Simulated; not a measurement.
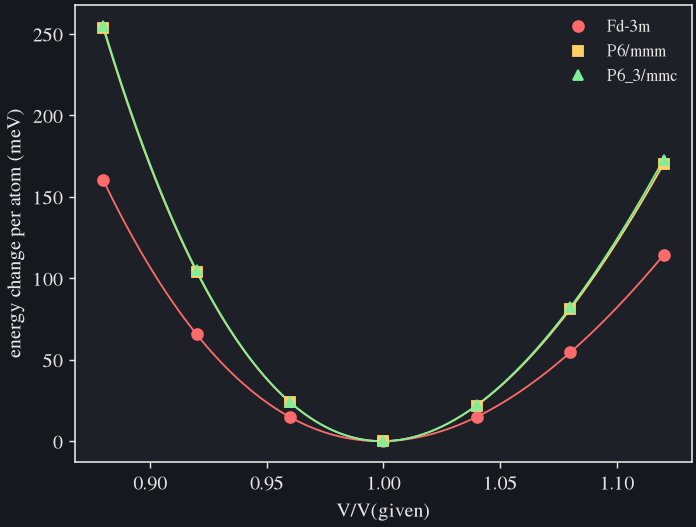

Computed with an electronic-structure code: plane-wave DFT, scalar-relativistic PAW made under PBE with cores redone for the functional, no dispersion; the given relaxed cell is scaled uniformly, energy at zero smearing counts from the unscaled cell, pressure at the given Fermi-Dirac smearing is positive in compression. Level: PBE, no spin polarisation.

- wave cutoff: 420 eV
- smearing width: 0.1 eV

Figure. Energy change per atom against V/V(given), with one curve for each structure, for W. Each energy curve has its own zero, so the curves don't rank the structures.

Settings that differ: Fd-3m: k mesh 11×11×11; P6/mmm: k mesh 9×9×14; P6_3/mmc: k mesh 15×15×7; V(given) differs: Fd-3m 24.80 Å³/atom, P6/mmm 16.55 Å³/atom, P6_3/mmc 16.53 Å³/atom.

The fitted equilibrium volumes, smallest first, are P6_3/mmc 16.52, P6/mmm 16.54, Fd-3m 24.76 Å³/atom. The fitted bulk moduli, smallest first, are Fd-3m 120, P6/mmm 276, P6_3/mmc 280 GPa.

Input of one of the runs behind the figure:
```
crystal:
  lattice:
    - [4.6235737384, 0.0, 0.0]
    - [-2.3117868692, 4.0041323138, 0.0]
    - [0.0, 0.0, 2.5743956664]
  atoms:
    - { symbol: W, position: [0.0, 1.0, 0.0] }
    - { symbol: W, position: [0.3333333333, 0.6666666667, 0.5] }
    - { symbol: W, position: [0.6666666667, 0.3333333333, 0.5] }
hamiltonian:
  xc: pbe
  pseudopotentials:
    kind: paw
    paw:
      W: "pseudopotentials/W.paw"
basis:
  ecutwfc: 420
  fft_grid_basis: typed
kpoints:
  mp_grid: { grid: [9, 9, 14], shift: [0, 0, 0] }
magnetization:
  spin_polarized: false
scf:
  occupations: { method: fermi_dirac, width: 0.1 }
  lower_state_search: "off"
output:
  stress: true
```

Command:
```bash
dft run input.yaml --threads 1 --pin off --max-ram 3584MiB --backend cpu --events-out ev --progress --plain --runs-dir out
```

Timing: 21 timed runs behind this (PBE equation of state; inputs of 2 to 3 atoms) needed 3.3 to 17 s of wall time each (median 4.8 s), on one thread of Intel Xeon Platinum 8259CL (Skylake/Cascade Lake). The hosts were shared with other jobs. The program was a development build.
